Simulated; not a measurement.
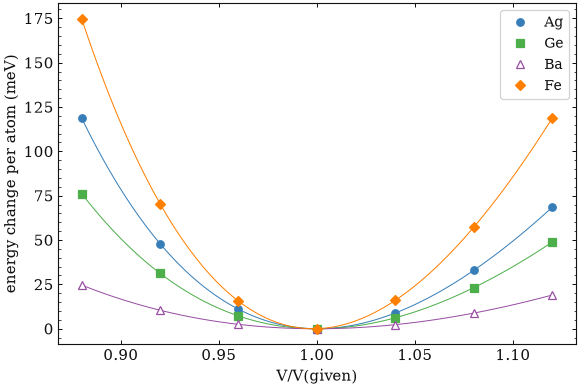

The picture above shows the energy change per atom against V/V(given), with one curve for each element, for Ag, Ba, Fe and Ge (all in space group P6_3/mmc (No. 194)).

How it was computed, with an electronic-structure code: plane-wave DFT, scalar-relativistic PAW made under PBE with cores redone for the functional, no dispersion; the given relaxed cell is scaled uniformly, energy at zero smearing counts from the unscaled cell, pressure at the given Fermi-Dirac smearing is positive in compression. Level: PBEsol, no spin polarisation.

wave cutoff 420 eV; smearing width 0.1 eV.

Settings that differ: Ag: k mesh 17×17×5; Ge: k mesh 16×16×5; Ba: k mesh 10×10×3; Fe: k mesh 20×20×6; V(given) differs: Ag 16.65 Å³/atom, Ge 18.47 Å³/atom, Ba 58.40 Å³/atom, Fe 9.87 Å³/atom.

Order the curves by fitted bulk modulus, smallest first.

Answer. Ba 8, Ge 73, Ag 119, Fe 321 GPa.

Caveats: held non-magnetic: a magnetic state may lie lower (Fe).

Time and hardware: 28 timed runs behind this (PBEsol equation of state; inputs of 4 atoms) took 5.3 to 12 s of wall time each (median 8.2 s), on 2 threads of Arm Neoverse V1 (where recorded). Some hosts were shared with other jobs. The program was a development build.
